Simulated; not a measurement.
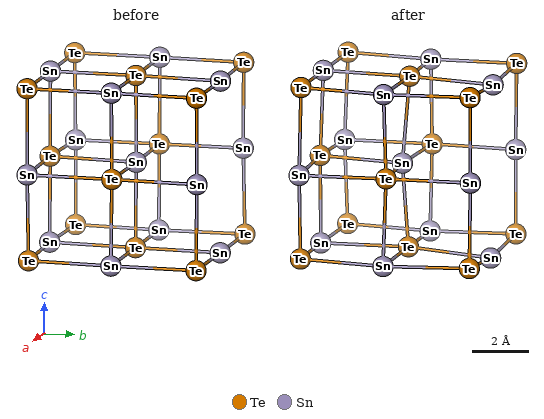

The structure of a defect cell of composition Te31Sn32 (cell charge +2) before (left) and after (right) a relaxation, at one scale.

A ball-and-stick model of the atoms within 5.8 Å of the atom that moves most (axes of the cell of the calculation (origin shifted)), seen slightly off an axis.

All numbers below come from DFT, PBEsol, PAW, plane waves. Settings: plane-wave cutoff 420 eV; k-point mesh 1 × 1 × 1; mesh shifted by (0.25, 0.25, 0.25); collinear spin; atoms relaxed in a fixed cell; force threshold 0.03 eV/Å; at most 80 steps.

Q: What changed between the two?

A: The largest move is that of a Sn atom, 0.25 Å along [−1 −3 −1]. Largest moves by element: Sn 0.25 Å, Te 0.14 Å. The cell doesn't change. Some distances before and after: Sn–Te 3.105 → 3.275 Å, Sn–Te 3.184 → 3.021 Å, Sn–Te 3.109 → 3.231 Å, Sn–Te 3.146 → 3.042 Å. Bond angles that change, for instance: Te–Sn–Te 178.9° → 169.3°, Te–Sn–Te 90.5° → 97.0°, Te–Sn–Te 88.9° → 92.9°. The energy falls by 0.242 eV per cell of the calculation in 10 geometry steps. The largest force component goes from 0.21 to 0.011 eV/Å. The forces were under the threshold at step 3 (counted from 0), but the run went on from there. The program noted that the starting moments weren't kept. The run took 18 s on 1 × NVIDIA GB200 with 8 threads of Arm Neoverse-V2, peak memory 2.4 GiB.

Limits of the set-up: the cell is charged, on a uniform background, and energies carry no finite-size correction.
